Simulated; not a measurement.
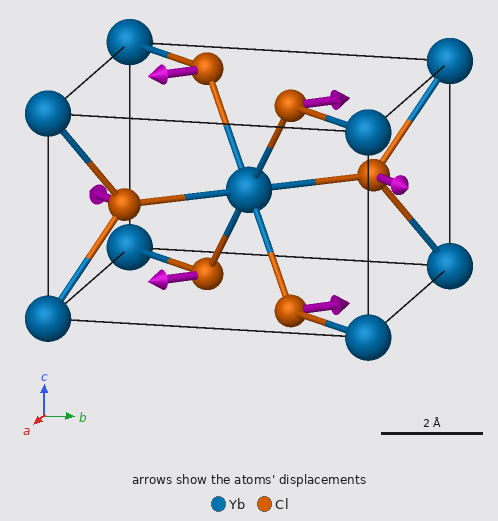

One vibrational mode of crystalline YbCl2 (a generated structure) at the zone centre. The purple arrows are the displacements of the atoms (eigenvector over the root of the mass), of arbitrary overall length and sign. Style: ball-and-stick. Shown: the cell of the calculation, slightly off an axis.

All numbers below come from an electronic-structure code, DFT PBE, scalar-relativistic, plane waves, PAW. (plane-wave cutoff 420 eV; k-point mesh 4 × 4 × 8; occupations fixed; no spin polarisation)

Frequencies are those without the non-analytic (LO–TO) term.

Question: What mode is this, and where does it lie in the spectrum?

Answer: This is the B₁g mode at 3.12 THz, optical level 7 of 15, counted from below, Raman-active by symmetry. The Yb atoms stay at rest; atoms of one kind move against one another, with no net shift of their sublattice; it mainly bends the Cl–Yb bonds.

Limits of the set-up: 4f states are treated without a Hubbard U.

Timing: the PBE phonon run behind this needed 5.9 min on 4 threads of Arm Neoverse V1, with a peak memory of 2.6 GiB. Launch command: `dft run input.yaml --threads 4 --pin off --max-ram 8192MiB --backend cpu --events-out ev --progress --plain --runs-dir out`. The host was shared, and the program was a development build.
